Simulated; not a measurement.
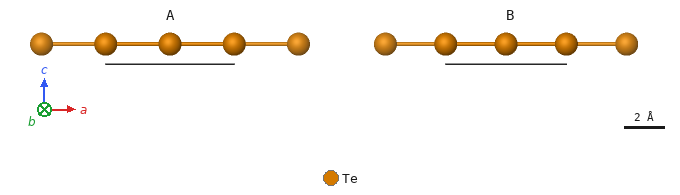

Two geometries of a free-standing layer of Te (a generated structure, set up in Pmmm), drawn at one scale. One is the start of a relaxation, the other its converged end. A ball-and-stick model of the 2 × 1 repeat of the cell, outlined in the plane, without the vacuum, seen along the b axis.

Computed with DFT PBE, scalar-relativistic, plane waves, PAW. Set-up: plane-wave cutoff 420 eV; k-point mesh 14 × 6 × 1; occupations gaussian; smearing width 0.1 eV; no spin polarisation; cell and atoms relaxed; force threshold 0.01 eV/Å; at most 80 steps.

Q: Which geometry has the lower energy?

A: Structure B is the relaxed one. The atoms keep their places (all moves are under 0.005 Å). In the plane the drawn cell goes a 6.449 → 6.055 Å (−6.1 %), b 8.572 → 9.002 Å (+5.0 %). Among the contacts that change: Te–Te 3.224 → 3.028 Å, Te–Te 2.858 → 3.001 Å. Over 5 accepted moves (6 points after the start) the energy falls by 0.289 eV per cell of the calculation. Largest force component: 0.0052 eV/Å at the start, 0.00077 eV/Å at the end. The SCF was repeated once at an unchanged geometry on a basis and grid sized afresh for the cell, which shifted the energy by 0.2 meV per cell of the calculation at most.

Cost: the PBE cell relaxation behind this (3 atoms in its input) took 3.7 min of wall time on one thread of Intel Xeon 6975P-C (Granite Rapids), with a peak memory of 0.97 GiB. The command was `dft run input.yaml --threads 1 --pin off --max-ram 2048MiB --backend cpu --events-out ev --progress --plain --runs-dir out`. The host was shared, so the time is rough. The program was a development build.
